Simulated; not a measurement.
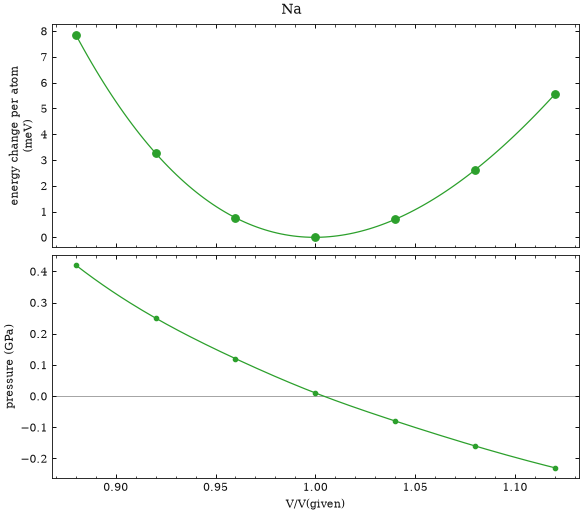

The figure shows the energy change per atom and pressure against V/V(given) for Na, space group Fd-3m (No. 227).

Starting cell:
```cif
data_structure
_symmetry_space_group_name_H-M 'P 1'
_symmetry_Int_Tables_number 1
_cell_length_a 5.4810
_cell_length_b 5.4810
_cell_length_c 5.4810
_cell_angle_alpha 60.000
_cell_angle_beta 60.000
_cell_angle_gamma 60.000
_cell_volume 116.43
loop_
_atom_site_label
_atom_site_type_symbol
_atom_site_fract_x
_atom_site_fract_y
_atom_site_fract_z
_atom_site_occupancy
Na1 Na 0.12500 0.12500 0.12500 1
Na2 Na 0.87500 0.87500 0.87500 1
```

Method: plane-wave DFT, scalar-relativistic PAW made under PBE with cores redone for the functional, no dispersion; the given relaxed cell is scaled uniformly, energy at zero smearing counts from the unscaled cell, pressure at the given Fermi-Dirac smearing is positive in compression. Level: revPBE, no spin polarisation.

- wave cutoff: 420 eV
- smearing width: 0.1 eV
- k mesh: 8×8×8

V(given) is 58.22 Å³/atom; the printed pressures vanish at a volume slightly off the minimum of the energy fit, as a finite basis (Pulay stress) and smearing make them.

How stiff is the solid, and where is its volume at rest?

Answer. A third-order Birch–Murnaghan fit gives V0 = 58.19 Å³/atom, B0 = 2.5 GPa and B′ = 3.5.

Read off the course of the pressure.

Answer. It falls from 0.42 GPa at V/V(given) 0.88 to −0.23 GPa at 1.12, and changes sign near 1.00.

Cost: 7 timed runs behind this (revPBE equation of state; inputs of 2 atoms) needed 0.8 to 1.3 s of wall time each (median 0.92 s), on 2 threads of Arm Neoverse V2. The hosts were shared with other jobs. The program was a development build.
